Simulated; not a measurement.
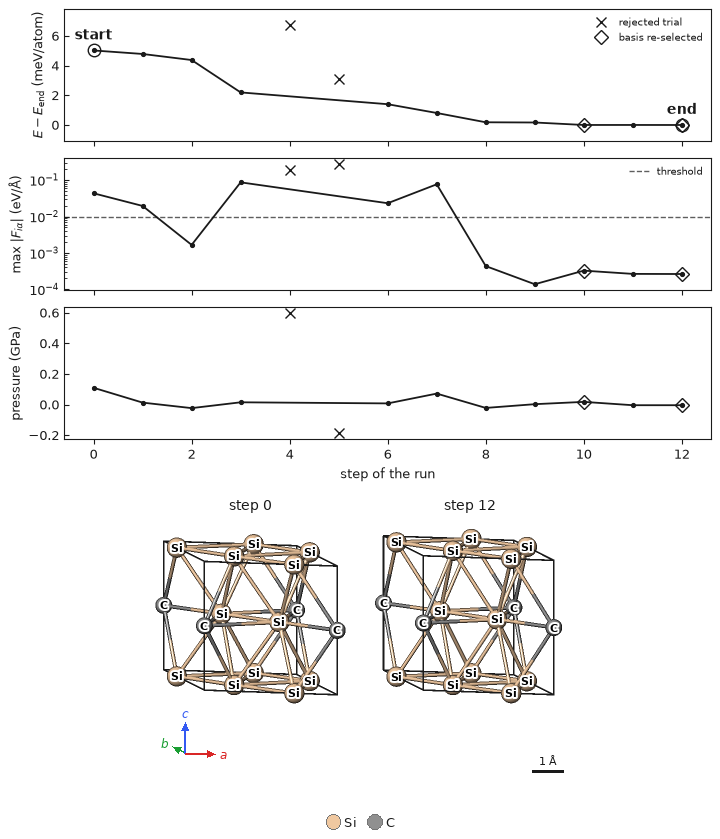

First and last geometry of a relaxation of crystalline Si$_{5}$C (a generated structure, set up in P-62m), with the history of the run. Style: ball-and-stick. Shown: the cell of the calculation, slightly off an axis.

Theory: DFT PBE, scalar-relativistic, plane waves, PAW.

Input file:
```yaml
crystal:
  lattice:
    - [4.5279140894, 0.0, 0.0]
    - [-2.2639570447, 3.9212886276, 0.0]
    - [0.0, 0.0, 4.3342855996]
  atoms:
    - { symbol: Si, position: [0.6768437647, 0.0, 0.0] }
    - { symbol: Si, position: [0.3231562353, 0.3231562353, 0.0] }
    - { symbol: Si, position: [0.0, 0.6768437647, 0.0] }
    - { symbol: Si, position: [0.6666666667, 0.3333333333, 0.5] }
    - { symbol: Si, position: [0.3333333333, 0.6666666667, 0.5] }
    - { symbol: C, position: [0.0, 0.0, 0.5] }
basis:
  ecutwfc: 420
kpoints:
  mp_grid: { grid: [12, 12, 10] }
hamiltonian:
  xc: pbe
scf:
  occupations: { method: gaussian, width: 0.1 }
output:
  forces: true
  stress: true
  eigenvalues: true
  write_density: true
  write_potential: true
  elf: true
  volumetric_format: npy
relax:
  adjacent_minimum: "off"
  f_tol: 0.01
  max_steps: 80
  cell: { stress_tol: 0.05 }
```

Run as
```bash
dft run input.yaml --threads 1 --pin off --max-ram 2560MiB --backend cpu --events-out ev --progress --plain --runs-dir out
```

Question: Did the run converge, and what did it change?

Answer: It converged. Over 8 accepted moves (12 points after the start) the energy falls by 5.0 meV per atom. The largest force component goes from 0.043 to 0.00026 eV/Å. The pressure goes from 0.11 to 0.00 GPa. The line search rejected the trial steps at points 4, 5 of the run, counted from 0. At 2 points the geometry stayed and the basis and grid were re-selected for the new cell (energy shift of 0.2 meV per atom at most each time). The largest moves relative to the cell, 0.014 Å, are those of Si1, Si2 and Si3. Si3 goes along −b. C stays in place. The volume changes by +0.6 %, with a = b 4.528 → 4.445 Å (−1.8 %), c 4.334 → 4.524 Å (+4.4 %). Some distances before and after: Si1–C6 2.615 → 2.687 Å, Si1–Si2 2.655 → 2.594 Å, Si1–Si4 2.654 → 2.713 Å, Si4–Si5 2.614 → 2.566 Å. The space group stays P-62m (No. 189).

| step | E − E(0), meV/atom | largest force component, eV/Å | pressure, GPa | volume, Å³/atom | note |
| --- | --- | --- | --- | --- | --- |
| 0 | 0.00 | 0.0433 | 0.11 | 12.826 |  |
| 1 | -0.24 | 0.0195 | 0.01 | 12.839 |  |
| 2 | -0.64 | 0.0017 | -0.02 | 12.845 |  |
| 3 | -2.83 | 0.0864 | 0.02 | 12.865 |  |
| 4 | 1.73 | 0.1856 | 0.60 | 12.882 | rejected |
| 5 | -1.93 | 0.2755 | -0.19 | 12.886 | rejected |
| 6 | -3.62 | 0.0231 | 0.01 | 12.868 |  |
| 7 | -4.21 | 0.0764 | 0.07 | 12.900 |  |
| 8 | -4.84 | 0.0004 | -0.02 | 12.895 |  |
| 9 | -4.85 | 0.0001 | 0.00 | 12.895 |  |
| 10 | -5.02 | 0.0003 | 0.02 | 12.895 | same geometry, new basis |
| 11 | -5.02 | 0.0003 | 0.00 | 12.899 |  |
| 12 | -5.02 | 0.0003 | 0.00 | 12.899 | same geometry, new basis |

The PBE cell relaxation behind this (6 atoms in its input) took 6.9 min of wall time on one thread of Intel Xeon at 2.5 GHz (Skylake/Cascade Lake), with a peak memory of 0.45 GiB. The host was shared, so the time is rough. The program was a development build.
